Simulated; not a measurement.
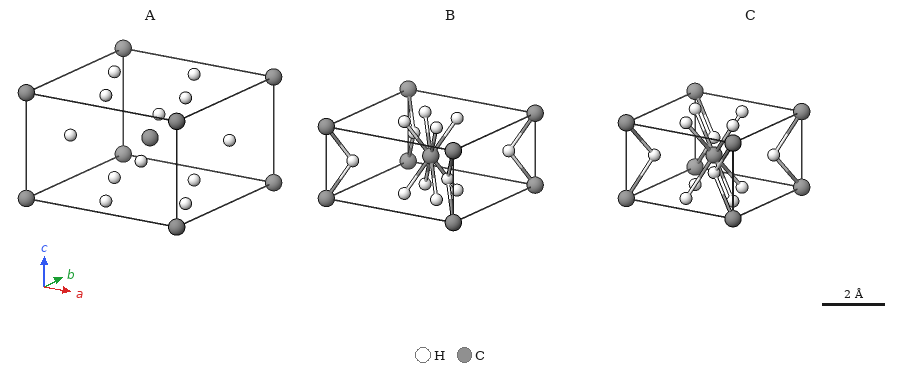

3 geometries from one relaxation of crystalline H₄C (built on the Ni4W-87 type type), in shuffled order. A ball-and-stick model of the conventional cell (2 times the calculation's cell), seen from a free direction. Lengths and directions refer to the drawn axes.

Level of theory: DFT, PBEsol, plane waves, PAW. (plane-wave cutoff 420 eV; k-point mesh 8 × 8 × 8; occupations fermi dirac; smearing width 0.03 eV; no spin polarisation; cell and atoms relaxed; force threshold 0.01 eV/Å; at most 120 steps)

### Order the frames from highest to lowest energy.

A, C, B. They are steps 0, 6, 23, at +1630 meV per atom, +222 meV per atom relative to the last. Over 19 accepted moves (23 points after the start) the energy falls by 1630 meV per atom. Largest force component: 0.3 eV/Å at the start, 0.00027 eV/Å at the end. The pressure goes from −19.12 to −0.01 GPa. The line search rejected the trial step at point 17 of the run, counted from 0. At 3 points the geometry stayed and the basis and grid were re-selected for the new cell (energy shift of 2.4 meV per atom at most each time). The largest moves relative to the cell, 0.87 Å, are those of H atoms. C stays in place. Cell: a = b 5.818 → 4.913 Å (−15.6 %), c 3.600 → 2.447 Å (−32.0 %). Volume −51.5 %. Near-neighbour distances that change, for instance: C–H 2.577 → 1.506 Å. The space group (tolerance 0.01 Å) goes from I4/m (No. 87) to I4/mmm (No. 139).

Limits of the set-up: layers or molecules are held without a dispersion correction, so any spacing between them is unreliable.

Time and hardware: the PBEsol relaxation behind this (5 atoms in its input) needed 20 s of wall time on 2 threads of Arm Neoverse V2, with a peak memory of 0.31 GiB. Launch command: `dft run input.yaml --threads 2 --pin off --max-ram 2211MiB --backend cpu --events-out ev --progress --plain --runs-dir out`. The host was shared, and the program was a development build.
